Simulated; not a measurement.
**HfO2: single-point calculation (part 2 of 2)**

Continued. System: HfO2 (disordered cell, 18 atoms in the cell). Method: DFT PBE, scalar-relativistic, plane waves, PAW, no spin polarisation; cutoff 420 eV, 3×3×4 k-mesh, Fermi–Dirac smearing of 0.3102 eV. It belongs to a series of runs on one base structure; here: last frame at 3600 K on a finer mesh.

Geometry of the input (Å; fractional positions):
```
5.9134  0.0937  -0.0263
0.0937  6.1692  -0.0294
-0.0263  -0.0294  5.6661
Hf 0.2653  0.3821  0.9589
Hf 0.8643  0.0786  0.8228
Hf 0.4134  0.8372  0.0309
Hf 0.3876  0.0903  0.4798
Hf 0.8534  0.2801  0.3340
Hf 0.0554  0.6248  0.5323
O  0.1873  0.1112  0.2075
O  0.0896  0.9515  0.6196
O  0.7059  0.3757  0.6521
O  0.7494  0.8045  0.9213
O  0.4120  0.1166  0.8498
O  0.1407  0.3270  0.6117
O  0.8333  0.5807  0.3198
O  0.6006  0.9055  0.3827
O  0.9321  0.3396  0.9984
O  0.3320  0.6040  0.2680
O  0.3775  0.6512  0.7680
O  0.5643  0.2863  0.1588
```

**Output, continued**
```
  k-point 1: bands = ["-46.3426", "-46.2846", "-46.1674", "-46.1251", "-45.7068", "-45.6783", "-15.9600", "-15.6070", "-15.5652", "-15.4795", "-15.3985", "-15.2669", "-15.1565", "-15.1462", "-15.0394", "-15.0044", "-14.9297", "-14.8835", "-14.7799", "-14.7137", "-14.6661", "-14.6115", "-14.4813", "-14.4234", "-4.3052", "-3.3972", "-2.9492", "-2.9171", "-2.6356", "-2.3968", "-1.9873", "-1.8033", "-1.5163", "-1.3453", "-1.1927", "-0.8707", "3.7734", "3.7828", "3.7913", "3.8048", "3.8395", "3.8447", "3.8650", "3.8746", "3.8787", "3.8884", "3.9128", "3.9207", "3.9417", "3.9489", "3.9677", "3.9733", "3.9906", "4.0070", "4.0112", "4.0179", "4.0254", "4.0310", "4.0331", "4.0389", "4.0454", "4.0581", "4.0712", "4.0769", "4.4283", "4.4394", "4.4539", "4.4709", "4.4804", "4.4914", "4.4950", "4.5322", "4.5419", "4.5487", "4.5568", "4.5640", "4.5937", "4.6291", "8.3941", "8.5020", "9.0327", "9.2314", "9.3685", "9.4982", "9.9142", "10.0072", "10.2483", "10.3794", "10.6041", "10.7315", "10.8461", "10.9674", "11.2508", "11.3846", "11.4676", "11.6722", "11.7856", "12.0041", "12.1293", "12.2892", "12.5088", "12.6460", "12.7372", "12.8948", "13.0217", "13.0688", "13.3742", "13.5099", "13.5594", "13.7197", "14.0188", "14.3281", "14.4854", "14.7669", "17.1750", "17.7166", "18.1073", "18.4706", "18.6484", "19.0676", "19.2760", "19.3793", "19.8620", "20.0722", "20.3285", "20.5550", "20.6508", "20.8727", "20.9876", "21.2735", "21.3813", "21.6987", "21.9302", "22.0860", "22.2020", "22.3962", "22.5044", "22.9758", "23.2147", "23.4442", "23.6163", "23.8449", "24.1693", "24.6407", "25.0065"]
  k-point 2: bands = ["-46.3424", "-46.2845", "-46.1673", "-46.1252", "-45.7071", "-45.6783", "-15.9709", "-15.6132", "-15.5766", "-15.4332", "-15.3892", "-15.2259", "-15.1945", "-15.1399", "-15.0426", "-15.0158", "-14.9204", "-14.8806", "-14.7784", "-14.7304", "-14.6660", "-14.6245", "-14.4947", "-14.4224", "-4.0967", "-3.4349", "-3.0679", "-2.9339", "-2.6256", "-2.4033", "-2.0068", "-1.8182", "-1.5443", "-1.3322", "-1.1979", "-0.9010", "3.7739", "3.7826", "3.7908", "3.8048", "3.8395", "3.8446", "3.8650", "3.8747", "3.8793", "3.8887", "3.9104", "3.9203", "3.9416", "3.9497", "3.9676", "3.9733", "3.9907", "4.0066", "4.0109", "4.0185", "4.0253", "4.0306", "4.0326", "4.0381", "4.0462", "4.0581", "4.0710", "4.0746", "4.4281", "4.4401", "4.4532", "4.4708", "4.4794", "4.4910", "4.4957", "4.5334", "4.5420", "4.5469", "4.5573", "4.5651", "4.5935", "4.6309", "8.3520", "8.5193", "8.9241", "9.1744", "9.3719", "9.5231", "9.9245", "10.1810", "10.3607", "10.4887", "10.6634", "10.7947", "10.8752", "11.0532", "11.2973", "11.3219", "11.4629", "11.5333", "11.7350", "11.9521", "12.2728", "12.3323", "12.4941", "12.6072", "12.8465", "12.9620", "13.0428", "13.1251", "13.1641", "13.3396", "13.5046", "13.6795", "13.9028", "14.2607", "14.4416", "14.7618", "17.1088", "17.6819", "18.1354", "18.4423", "18.7954", "18.9591", "19.3360", "19.6905", "19.9024", "20.1784", "20.3247", "20.4827", "20.5636", "20.8467", "21.0215", "21.2846", "21.4549", "21.6967", "21.8810", "22.2879", "22.3119", "22.4395", "22.4913", "22.7211", "23.1149", "23.3059", "23.6761", "23.8532", "24.2096", "24.5984", "24.8655"]
  k-point 18: bands = ["-46.3424", "-46.2848", "-46.1654", "-46.1273", "-45.7055", "-45.6797", "-15.9578", "-15.6161", "-15.5453", "-15.4600", "-15.3440", "-15.2108", "-15.1936", "-15.1164", "-15.0794", "-15.0410", "-14.9607", "-14.8950", "-14.8148", "-14.7073", "-14.6429", "-14.6199", "-14.4881", "-14.4375", "-3.9306", "-3.3792", "-3.2027", "-2.8949", "-2.6746", "-2.4009", "-2.0584", "-1.8647", "-1.4811", "-1.4333", "-1.1735", "-0.8971", "3.7710", "3.7842", "3.7920", "3.8047", "3.8397", "3.8456", "3.8641", "3.8725", "3.8810", "3.8888", "3.9100", "3.9230", "3.9407", "3.9532", "3.9639", "3.9696", "3.9882", "4.0040", "4.0092", "4.0143", "4.0202", "4.0303", "4.0367", "4.0455", "4.0495", "4.0576", "4.0705", "4.0870", "4.4271", "4.4401", "4.4537", "4.4717", "4.4808", "4.4888", "4.4958", "4.5318", "4.5423", "4.5480", "4.5574", "4.5625", "4.5943", "4.6308", "8.4627", "8.8150", "9.0233", "9.1653", "9.4181", "9.6395", "9.7641", "10.0611", "10.2448", "10.3717", "10.5591", "10.7066", "10.9457", "11.1037", "11.1574", "11.3392", "11.5828", "11.6031", "11.7121", "11.8889", "12.0868", "12.1684", "12.2877", "12.5733", "12.7334", "12.7700", "12.9712", "13.1547", "13.2474", "13.5544", "13.7016", "13.7745", "13.9235", "14.2463", "14.5622", "14.8423", "17.3425", "17.8899", "18.1170", "18.5300", "18.7070", "19.0637", "19.3307", "19.7262", "19.8607", "19.9409", "20.3974", "20.6100", "20.6502", "20.8499", "20.9251", "21.1136", "21.5513", "21.7337", "21.9433", "22.0847", "22.2341", "22.4722", "22.6818", "22.8989", "23.0717", "23.2735", "23.7849", "23.9710", "24.1334", "24.5308", "25.0235"]
--- Löwdin populations: 18 sites ---
  site symbol       q [e]
     0     Hf     24.6973
     1     Hf     24.7561
     2     Hf     24.6794
     3     Hf     24.7899
     4     Hf     24.8552
     5     Hf     24.6829
     6      O      6.6642
     7      O      6.5990
     8      O      6.6326
     9      O      6.5982
    10      O      6.5700
    11      O      6.6085
    12      O      6.3852
    13      O      6.5513
    14      O      6.5158
    15      O      6.6240
    16      O      6.5503
    17      O      6.5967
  spilling = 0.002822 (of n_electrons = 228.000000)
```

**File populations.tsv**
```
# site	symbol	l	j	q
# orbitals = lowdin
# n_electrons = 228.000000
# spilling = 0.002822
0	Hf	0_5S	-	1.959804
0	Hf	0_6S	-	0.436368
0	Hf	1_5P	-	5.975252
0	Hf	2_5D	-	2.332953
0	Hf	3_4F	-	13.992898
1	Hf	0_5S	-	1.960651
1	Hf	0_6S	-	0.434474
1	Hf	1_5P	-	5.969274
1	Hf	2_5D	-	2.399604
1	Hf	3_4F	-	13.992124
2	Hf	0_5S	-	1.961941
2	Hf	0_6S	-	0.433535
2	Hf	1_5P	-	5.974967
2	Hf	2_5D	-	2.315994
2	Hf	3_4F	-	13.993008
3	Hf	0_5S	-	1.956534
3	Hf	0_6S	-	0.434240
3	Hf	1_5P	-	5.972012
3	Hf	2_5D	-	2.436182
3	Hf	3_4F	-	13.990937
4	Hf	0_5S	-	1.955069
4	Hf	0_6S	-	0.451874
4	Hf	1_5P	-	5.961942
4	Hf	2_5D	-	2.496854
4	Hf	3_4F	-	13.989449
5	Hf	0_5S	-	1.960713
5	Hf	0_6S	-	0.436233
5	Hf	1_5P	-	5.970641
5	Hf	2_5D	-	2.323949
5	Hf	3_4F	-	13.991361
6	O	0_2S	-	1.700442
6	O	1_2P	-	4.963723
7	O	0_2S	-	1.673574
7	O	1_2P	-	4.925391
8	O	0_2S	-	1.802402
8	O	1_2P	-	4.830209
9	O	0_2S	-	1.739331
9	O	1_2P	-	4.858902
10	O	0_2S	-	1.659653
10	O	1_2P	-	4.910329
11	O	0_2S	-	1.668358
11	O	1_2P	-	4.940110
12	O	0_2S	-	1.699823
12	O	1_2P	-	4.685400
13	O	0_2S	-	1.735224
13	O	1_2P	-	4.816093
14	O	0_2S	-	1.671961
14	O	1_2P	-	4.843794
15	O	0_2S	-	1.742634
15	O	1_2P	-	4.881375
16	O	0_2S	-	1.715402
16	O	1_2P	-	4.834939
17	O	0_2S	-	1.721496
17	O	1_2P	-	4.875205
```

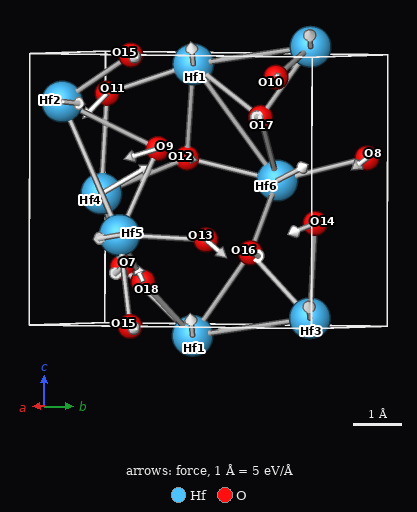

**Figure 1.** Forces on the atoms as white arrows (ball-and-stick view of the cell of the calculation, seen at an oblique angle; atoms are numbered from 1 in the order of the input). The largest act on Hf4 (6.10 eV/Å); Hf6 (5.76 eV/Å); Hf5 (4.81 eV/Å); O14 (4.42 eV/Å), among others. The geometry is not a stationary point of this energy.

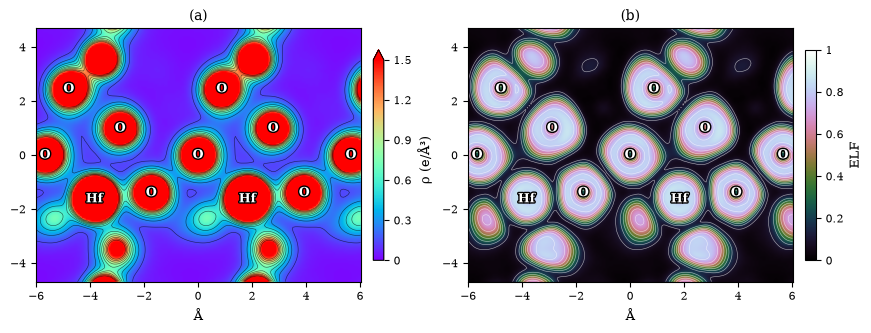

**Figure 2.** (a) valence charge density (pseudo); (b) electron localisation function on the (11̄0) plane of the calculation cell. Away from the nuclei the density in this plane falls to 0.02 e/Å³ at its lowest. The strong features right at Hf lie inside the PAW spheres (semicore, d or f shells) and say nothing about bonding. In a PAW calculation such maps are meaningful between the atoms, not at the nuclei.

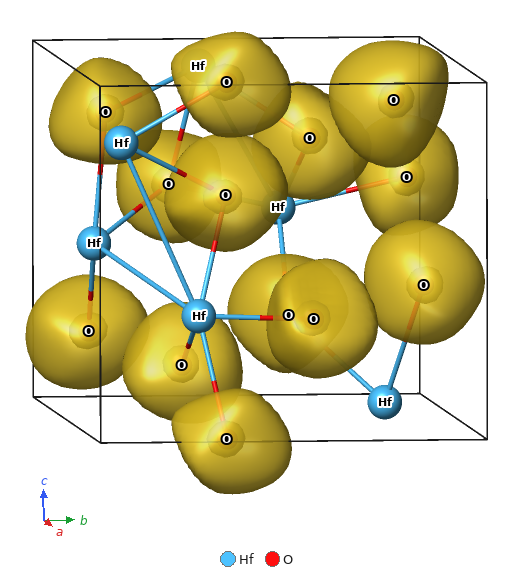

**Figure 3.** Isosurface of the electron localisation function at 0.6 (yellow), seen slightly off an axis. Core shells and regions of very low density are left out. Sticks mark near contacts. The outline is the calculation cell. Values along some short contacts: Hf–O (1.76 Å): the ELF peaks at about 0.80 in the valence shell of O, 0.5 Å from its nucleus, and drops to about 0.30 between the two atoms. Hf–Hf (2.70 Å): the ELF is about 0.20 at the midpoint.

**Summary**

```tsv
quantity	value
outcome	converged
electrons treated	228
free energy	−101153.1770 eV
Fermi energy	16.115 eV
gap on the k-point mesh	2.18 eV
pressure	29.59 GPa
largest force (length of the vector)	6.097 eV/Å
hardware	2 threads of Intel Xeon @ 2.70GHz, 189 GiB of memory available, shared host
wall time	50 s (CPU time 98 s)
peak memory	0.88 GiB
```

**Remarks**

Spin–orbit coupling is left out, which matters for Hf.
